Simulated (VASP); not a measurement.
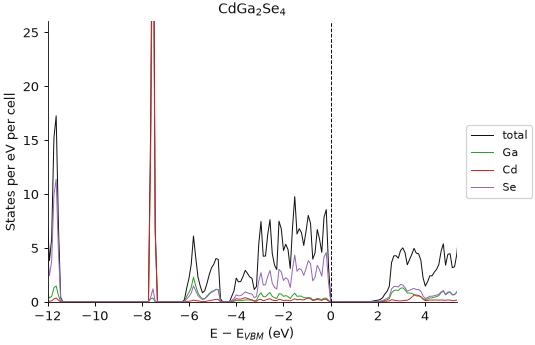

Density of states of CdGa2Se4, space group I-4, 7 atoms in the primitive cell (a = 5.908 Å, c = 10.675 Å (tetragonal axes)). Level of theory: PBE, VASP PAW PBE potentials, release 64 (Ga_d, Cd, Se), no spin polarisation, no spin-orbit coupling, 5×5×5 k mesh in the self-consistent step, 520 eV cutoff; code VASP 6.6.1. Energies are counted from the top of the valence band. The partial curves are projected inside the PAW spheres; the rest of the total lies in parts that aren't drawn and between the spheres.

There is a gap; over the k points computed it is 1.35 eV. By projected weight, the top eV of the valence band is Se (86 %).

The density of states was taken on a 8×8×8 mesh with the tetrahedron method. Spin-orbit coupling is left out, which matters for Se. LDA, GGA and most meta-GGA functionals understate gaps. The cell was built by a generator and needn't be a form met in nature. The cell was built from a pattern and not relaxed, so its bond lengths can be off.

Cost: the VASP run behind this (7 atoms in its input) took 7.3 min of wall time on one MPI rank of AMD EPYC 9R45 (Zen 5). Command: `mpirun -np 1 vasp_std > vasp.out`. The host was shared, so the time is rough.
